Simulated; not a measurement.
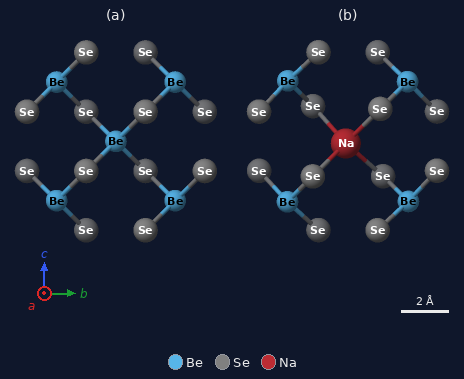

Left: perfect BeSe. Right: the same region with one point defect, after relaxing the atoms in a supercell of 64 sites. The picture is a ball-and-stick view of the atoms within 4.6 Å of one point, in a slice 5.0 Å thick across the line of sight, seen along the a axis.

These are results of an electronic-structure code, DFT, PBEsol, PAW, plane waves, not measurements. (plane-wave cutoff 420 eV; k-point mesh 1 × 1 × 1; mesh shifted by (0.25, 0.25, 0.25); collinear spin) Fermi-Dirac smearing of 0.01 eV. A uniform background neutralises the charged cell. The axes drawn are those of the host's conventional cell.

> What kind of defect was made?

A beryllium atom is replaced by sodium.

The charge state of the cell is +1.

> What does the relaxation do around it?

In the host the Be atom has 4 Se at 2.22 Å; the Na atom ends with 4 Se at 2.58 Å. Of the host's atoms, a selenium atom moves furthest from its site, by 0.42 Å. The Na atom itself moves about 0.16 Å from where it was put, the exact value depending on how a shift of the host is counted. The cell's net moment is 2.00 μB.

Limits of the set-up: the cell is charged, on a uniform background, and energies carry no finite-size correction.

Cost: the PBEsol relaxation behind this (64 atoms in its input) took 5.7 s (wall time) on one NVIDIA GB200 GPU, with 8 threads of Arm Neoverse V2. Launch command: `dft run in.yaml --threads 8 --pin off --max-ram 118750MiB --runs-dir r --events-out ev --progress --plain --backend cuda --devices 0, --max-vram 170GiB`. The machine was shared with other jobs. The program was a development build.
